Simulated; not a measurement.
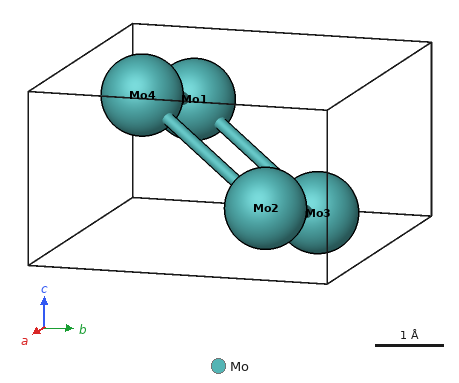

Starting structure of crystalline Mo (built on the N_62 type). The picture is a ball-and-stick view of the cell of the calculation, seen slightly off an axis.

Case: N type (Pnma, No. 62).

All numbers below come from DFT PBE, scalar-relativistic, plane waves, PAW.

Input file:
```yaml
crystal:
  lattice:
    - [5.2301516236, 0.0, 0.0]
    - [0.0, 4.6411178019, 0.0]
    - [0.0, 0.0, 2.6349207127]
  atoms:
    - { symbol: Mo, position: [0.1253650095, 0.25, 0.639836242] }
    - { symbol: Mo, position: [0.8746349905, 0.75, 0.360163758] }
    - { symbol: Mo, position: [0.3746349905, 0.75, 0.139836242] }
    - { symbol: Mo, position: [0.6253650095, 0.25, 0.860163758] }
basis:
  ecutwfc: 420
kpoints:
  mp_grid: { grid: [10, 10, 18] }
hamiltonian:
  xc: pbe
scf:
  occupations: { method: gaussian, width: 0.1 }
output:
  forces: true
  stress: true
  eigenvalues: true
relax:
  adjacent_minimum: "off"
  f_tol: 0.01
  max_steps: 80
  cell: { stress_tol: 0.05 }
```

### Predict the outcome.

The largest moves relative to the cell, 0.023 Å, are those of Mo1, Mo2, Mo3 and Mo4. Mo4 goes roughly along [−1 0 3]. The volume changes by +0.2 %, with a 5.230 → 5.273 Å (+0.8 %), b 4.641 → 4.582 Å (−1.3 %), c 2.635 → 2.653 Å (+0.7 %). Some distances before and after: Mo1–Mo2 2.765 → 2.727 Å, Mo1–Mo4 2.679 → 2.709 Å, Mo1–Mo1 2.635 → 2.653 Å, Mo1–Mo3 2.970 → 2.965 Å. The space group stays Pnma (No. 62). After 5 accepted moves (7 points after the start) the energy has fallen by 3.7 meV per atom. The largest force component goes from 0.15 to 0.00077 eV/Å. Pressure: 0.76 GPa at the start and 0.01 GPa at the end. The line search rejected the trial step at point 1 of the run, counted from 0. The SCF was repeated once at an unchanged geometry on a basis and grid sized afresh for the cell, which shifted the energy by less than 0.05 meV per atom at most. The run took roughly 5 core-minutes on a shared host.

The structure at the end:

```
CELL_PARAMETERS angstrom
5.27267 0.00000 0.00000
0.00000 4.58217 0.00000
0.00000 0.00000 2.65288
ATOMIC_POSITIONS crystal
Mo 0.12339 0.25000 0.63226
Mo 0.87661 0.75000 0.36774
Mo 0.37661 0.75000 0.13226
Mo 0.62339 0.25000 0.86774
```

After the run, drawn alike:

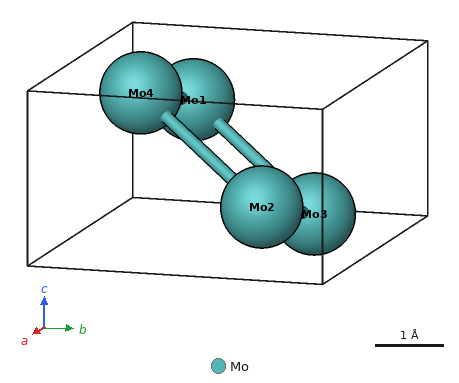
